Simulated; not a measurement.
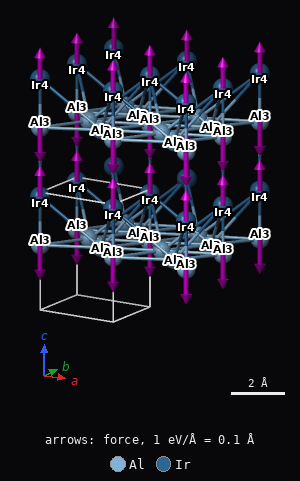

Starting geometry of a crystal of Al3Ir (a generated structure, set up in P6mm) (coarse preliminary run) with the computed forces as purple arrows. A ball-and-stick model of the cell of the calculation, repeated 2 × 2 × 2 with one cell outlined, seen slightly off an axis.

Computed with DFT PBE, scalar-relativistic, plane waves, PAW.

Input file:
```yaml
crystal:
  lattice:
    - [4.27593338, 0.0, 0.0]
    - [-2.13796669, 3.70306693, 0.0]
    - [0.0, 0.0, 4.54543598]
  atoms:
    - { symbol: Al, position: [0.33333333, 0.66666667, 0.55504882] }
    - { symbol: Al, position: [0.66666667, 0.33333333, 0.55504882] }
    - { symbol: Al, position: [0.0, 0.0, 0.54926675] }
    - { symbol: Ir, position: [0.0, 0.0, 0.96258092] }
basis:
  ecutwfc: 420
kpoints:
  mp_grid: { grid: [6, 6, 4] }
hamiltonian:
  xc: pbe
scf:
  occupations: { method: gaussian, width: 0.1 }
  lower_state_search: "off"
output:
  forces: true
  stress: true
  eigenvalues: true
relax:
  adjacent_minimum: "off"
  f_tol: 0.04
  max_steps: 70
  cell: { stress_tol: 0.4 }
```

Launched with:
```bash
dft run input.yaml --threads 1 --pin off --max-ram 2560MiB --backend cpu --events-out ev --progress --plain --runs-dir out
```

> What follows when this structure is relaxed?

It isn't relaxed: the largest force vector, on Al3, is 13.53 eV/Å. The final displacements have little in common with the starting forces (cosine between the two patterns 0.21). Over 11 accepted moves (12 points after the start) the energy falls by 1883 meV per atom. Largest force component: 14 eV/Å at the start, 0.00082 eV/Å at the end. Pressure: 26.36 GPa at the start and 0.10 GPa at the end. The SCF was repeated once at an unchanged geometry on a basis and grid sized afresh for the cell, which shifted the energy by 1.4 meV per atom at most. The largest move relative to the cell is that of Al3, 1.28 Å along −c. By element the largest moves are Al 1.28 Å, Ir 0.87 Å. The drawn cell changes as follows: a = b 4.276 → 4.456 Å (+4.2 %), c 4.545 → 4.763 Å (+4.8 %); the volume changes by +13.8 %. Some distances before and after: Al1–Al3 2.469 → 3.506 Å, Al1–Ir4 3.086 → 2.573 Å, Al3–Ir4 1.879 → 2.382 Å, Al3–Ir4 (another image) 2.667 → 2.382 Å. Bond angles that change, for instance: Al2–Al1–Ir4 143.1° → 180.0°, Ir4–Al1–Ir4 87.7° → 120.0°, Al2–Al1–Ir4 66.4° → 60.0°. The space group (tolerance 0.01 Å) goes from P6mm (No. 183) to P6/mmm (No. 191). The run took 32 s on 1 thread of AMD EPYC 7R43 64-Core Processor (Zen 3), on a shared host, peak memory 0.41 GiB.
